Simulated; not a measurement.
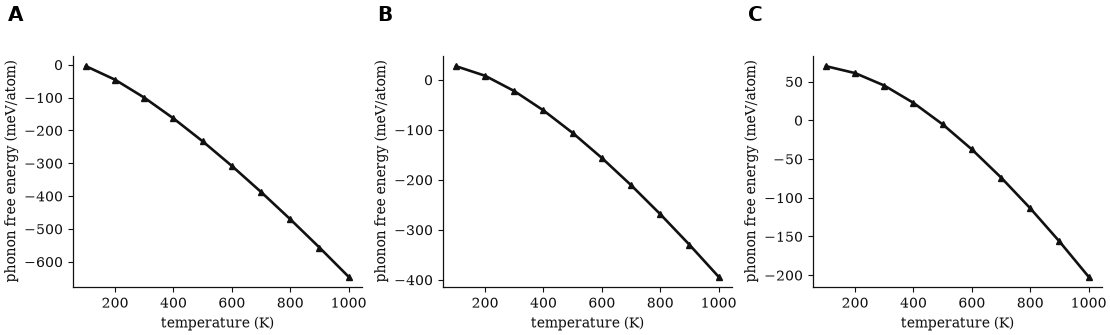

Each panel shows the phonon free energy against temperature for one of these solids: LaSi, Cmcm (No. 63), 24.7 Å³/atom; YbB₂, P6/mmm (No. 191), 11.2 Å³/atom; YbTl₃, Pm-3m (No. 221), 26.0 Å³/atom.

Computed with an electronic-structure code: plane-wave density functional theory, PAW datasets, Gaussian smearing 0.15 eV: harmonic lattice thermodynamics at fixed volume from displacements in the supercell given; kB is Boltzmann's constant. Level: PBEsol, no spin polarisation.

**Which panel belongs to which solid?**

A is YbTl₃ (phonon free energy from −646 meV/atom to −4 meV/atom); B is LaSi (phonon free energy from −394 meV/atom to 27 meV/atom); C is YbB₂ (phonon free energy from −202 meV/atom to 70 meV/atom).

For LaSi, limits of the calculation: a metal or a gap under 0.1 eV, low and unstable modes depend on mesh and smearing.

For YbB₂, limits of the calculation: a metal or a gap under 0.1 eV, low and unstable modes depend on mesh and smearing.

For YbTl₃, limits of the calculation: a metal or a gap under 0.1 eV, low and unstable modes depend on mesh and smearing.

Time and hardware: 3 timed runs behind this (PBEsol phonon) needed 3.2 to 4.8 min of wall time each, on 4 threads of various AMD EPYC and Intel Xeon processors. Launch command: `dft run input.yaml --threads 4 --pin off --max-ram 8192MiB --backend cpu --events-out ev --progress --plain --runs-dir out`. The hosts were shared with other jobs. The program was a development build.
